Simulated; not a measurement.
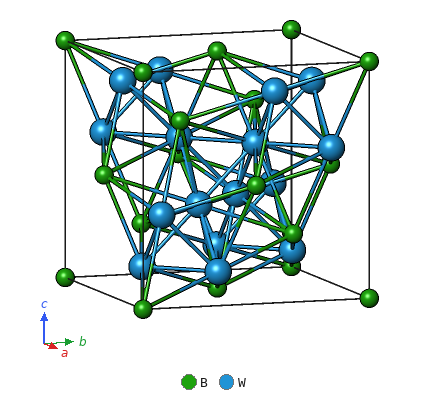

Drawn in the ball-and-stick manner and seen slightly off an axis. The outline marks the conventional unit cell. Cell: a = 7.26 Å, b = 7.26 Å, c = 7.26 Å, α = 90.00°, β = 90.00°, γ = 90.00°.

Starting structure: a structure type filled with these elements by a generator (whether the compound takes this form wasn't checked). Earlier steps of the study may have refined or changed the cell and positions. It was run through an electronic-structure code as a DFT input.

Give a description of the structure.

It has the composition BW2. Space group: Fd-3m (No. 227). Lattice: face-centred cubic. Structure type: cubic Laves phase (C15, MgCu₂ type). The cell comprises 8 formula units: 8 B, 16 W. B is linked to twelve W at about 3.0 Å. The coordination shell of W holds six B and six W (about 3.0 Å to B, 2.6 Å to W). The bonds build a three-dimensional framework.

Theory: DFT PBE, scalar-relativistic, plane waves, PAW. Numerical settings: cutoff 420 eV, k-points about 0.15 Å⁻¹ apart, Gaussian smearing of 0.1 eV, no spin polarisation.

Is it conducting or gapped at this level?

No gap: in this calculation bands cross the Fermi level.

What net charge does each kind of atom have (Bader)?

B -0.33 e; W +0.17 e.

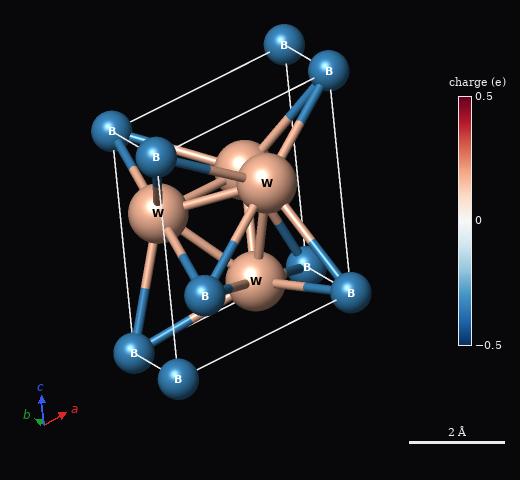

The atoms coloured by those charges. The run's cell of 6 atoms is drawn, so axes and origin can differ from the first picture.

Does this geometry sit at a stationary point of the energy?

Yes. All forces vanish to within 0.01 eV/Å. The pressure is 0.0 GPa, close to zero.

Timing: the PBE single point behind this (6 atoms in its input) took 74 s of wall time on one thread of Arm Neoverse V1, with a peak memory of 0.49 GiB. Command: `dft run input.yaml --threads 1 --pin off --max-ram 2048MiB --backend cpu --events-out ev --progress --plain --runs-dir out`. The host was shared, and the program was a development build.
